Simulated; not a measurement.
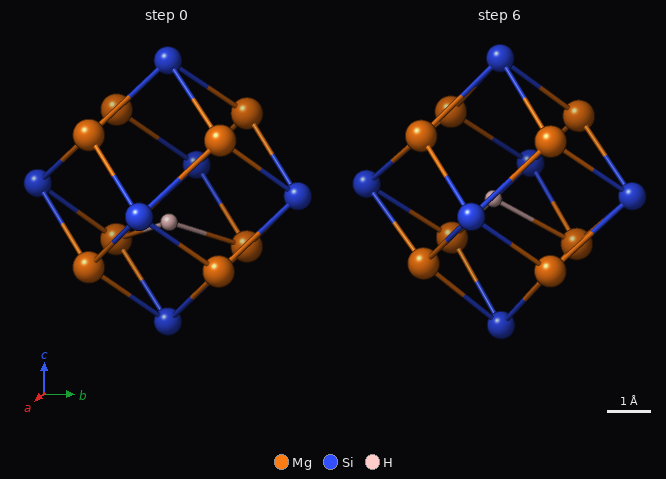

The structure of a defect cell of composition Mg64Si32H before (left) and after (right) a relaxation, at one scale.

The picture is a ball-and-stick view of the atoms within 4.2 Å of the atom that moves most (axes of the cell of the calculation (origin shifted)), seen slightly off an axis.

Theory: DFT, PBEsol, PAW, plane waves. Settings: plane-wave cutoff 420 eV; k-point mesh 1 × 1 × 1; mesh shifted by (0.25, 0.25, 0.25); collinear spin; atoms relaxed in a fixed cell; force threshold 0.03 eV/Å; at most 80 steps.

Q: What changed between the two?

A: After 6 geometry steps the energy has fallen by 0.514 eV per cell of the calculation. The largest force component goes from 0.5 to 0.017 eV/Å. The largest move is that of the H atom, 0.61 Å along [−1 −1 2]. Largest moves by element: H 0.61 Å, Mg 0.13 Å, Si 0.11 Å. The cell doesn't change. Among the contacts that change: H–Mg 2.397 → 2.192 Å, H–Mg 2.333 → 2.509 Å, Mg–Si 2.671 → 2.744 Å, Mg–Si 2.795 → 2.724 Å. The program noted that the starting moments weren't kept.

Run time: the PBEsol relaxation behind this (97 atoms in its input) took 11 s of wall time on one NVIDIA GB200 GPU, with 8 threads of Arm Neoverse V2. The host was shared, and the program was a development build.
